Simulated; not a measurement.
Consider DyAg.

```cif
data_structure
_symmetry_space_group_name_H-M 'P 1'
_symmetry_Int_Tables_number 1
_cell_length_a 3.6633
_cell_length_b 3.6633
_cell_length_c 3.6633
_cell_angle_alpha 90.000
_cell_angle_beta 90.000
_cell_angle_gamma 90.000
_cell_volume 49.16
loop_
_atom_site_label
_atom_site_type_symbol
_atom_site_fract_x
_atom_site_fract_y
_atom_site_fract_z
_atom_site_occupancy
Dy1 Dy 0.00000 0.00000 0.00000 1
Ag1 Ag 0.50000 0.50000 0.50000 1
```

Space group Pm-3m; a generated structure, not necessarily the stable one; changed on purpose from its base cell (volume × 1.03); computed without spin polarisation; no Hubbard U on the f states and no spin–orbit coupling.

Method: DFT PBE, scalar-relativistic, plane waves, PAW; 4f electrons in the core of a trivalent norm-conserving potential.

> What can the converged valence pseudo-density and electron localisation function tell about the bonding?

Dy–Ag (3.17 Å): ρ at the midpoint is about 0.16 e/Å³; the ELF is about 0.20 at the midpoint; no localised pair shows between them.

> Metal or insulator at this level of theory?

It has no gap at the Fermi level in this calculation.

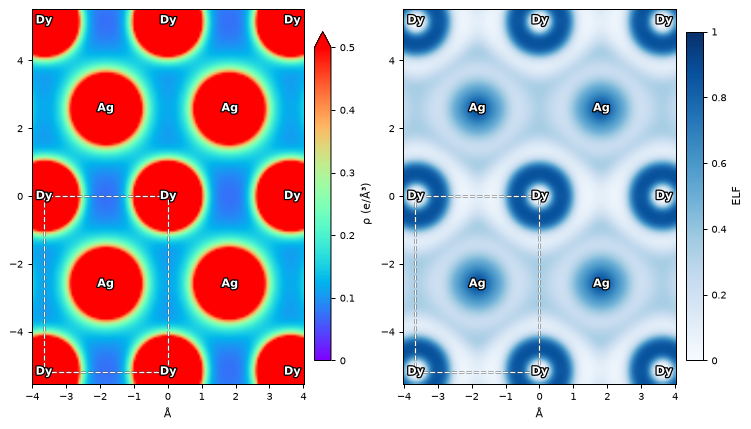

Computed valence pseudo-density and electron localisation function on the (011̄) plane of the conventional cell, in this order. 

In a pseudopotential calculation such maps are meaningful between the atoms, not at the nuclei.

Time and hardware: the PBE single point behind this (2 atoms in its input) took 4.7 s on one thread of AMD EPYC 9R45 (Zen 5), with a peak memory of 0.41 GiB. Launch command: `dft run input.yaml --threads 1 --pin off --max-ram 2816MiB --backend cpu --events-out ev --progress --plain --runs-dir out`. The host was shared, so the time is rough. The program was a development build.
